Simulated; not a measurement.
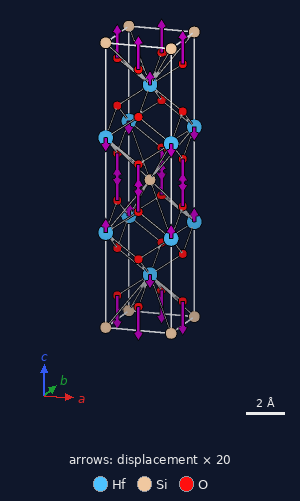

A relaxation of a crystal of Hf$_{2}$SiO$_{6}$ (a generated structure, set up in I4/mmm) (coarse preliminary run). The starting structure is drawn; purple arrows show the displacements (the part carried along by the change of the cell is left out), 20 times their true length.

The picture is a ball-and-stick view of the conventional cell (2 times the calculation's cell), seen slightly off an axis. Lengths and directions refer to the drawn axes.

Theory: DFT PBE, scalar-relativistic, plane waves, PAW.

The input:
```yaml
crystal:
  lattice:
    - [-1.85800636, 1.85800636, 7.88285336]
    - [1.85800636, -1.85800636, 7.88285336]
    - [1.85800636, 1.85800636, -7.88285336]
  atoms:
    - { symbol: Hf, position: [0.66666667, 0.66666667, 0.0] }
    - { symbol: Hf, position: [0.33333333, 0.33333333, 0.0] }
    - { symbol: Si, position: [0.0, 0.0, 0.0] }
    - { symbol: O, position: [0.08333333, 0.58333333, 0.5] }
    - { symbol: O, position: [0.75, 0.25, 0.5] }
    - { symbol: O, position: [0.41666667, 0.91666667, 0.5] }
    - { symbol: O, position: [0.25, 0.75, 0.5] }
    - { symbol: O, position: [0.91666667, 0.41666667, 0.5] }
    - { symbol: O, position: [0.58333333, 0.08333333, 0.5] }
basis:
  ecutwfc: 420
kpoints:
  mp_grid: { grid: [6, 6, 6] }
hamiltonian:
  xc: pbe
scf:
  occupations: { method: gaussian, width: 0.1 }
  lower_state_search: "off"
output:
  forces: true
  stress: true
  eigenvalues: true
relax:
  adjacent_minimum: "off"
  f_tol: 0.04
  max_steps: 70
  cell: { stress_tol: 0.4 }
```

Command:
```bash
dft run input.yaml --threads 1 --pin off --max-ram 2560MiB --backend cpu --events-out ev --progress --plain --runs-dir out
```

Atoms of which element are displaced furthest, and by how much?

Oxygen: up to 0.096 Å, against 0.042 Å for hafnium.

What did the optimiser do to the structure, and how much energy did it gain?

The energy falls by 206 meV per atom in 4 accepted moves (7 points after the start). The largest force component goes from 0.75 to 0.0035 eV/Å. The pressure goes from −26.01 to 0.03 GPa. The line search rejected the trial step at point 2 of the run, counted from 0. The SCF was repeated twice at an unchanged geometry on a basis and grid sized afresh for the cell, which shifted the energy by 3.9 meV per atom at most. The largest moves relative to the cell, 0.096 Å, are those of O4, O6, O8 and O9. O4 goes along −c. Largest moves by element: O 0.096 Å, Hf 0.042 Å. Si stays in place. The volume changes by −15.9 %, with a = b 3.716 → 3.499 Å (−5.8 %), c 15.766 → 14.959 Å (−5.1 %). Some distances before and after: Hf1–Si3 3.716 → 3.483 Å, Hf1–Hf1 3.716 → 3.499 Å, Hf1–O5 2.276 → 2.172 Å, Hf1–O4 2.276 → 2.180 Å. Bond angles that change, for instance: Hf1–O5–Hf1 109.5° → 107.3°. The space group stays I4/mmm (No. 139). Cost: 89 s on 1 thread of Intel(R) Xeon(R) Processor @ 2.70GHz (shared host), peak memory 0.5 GiB.
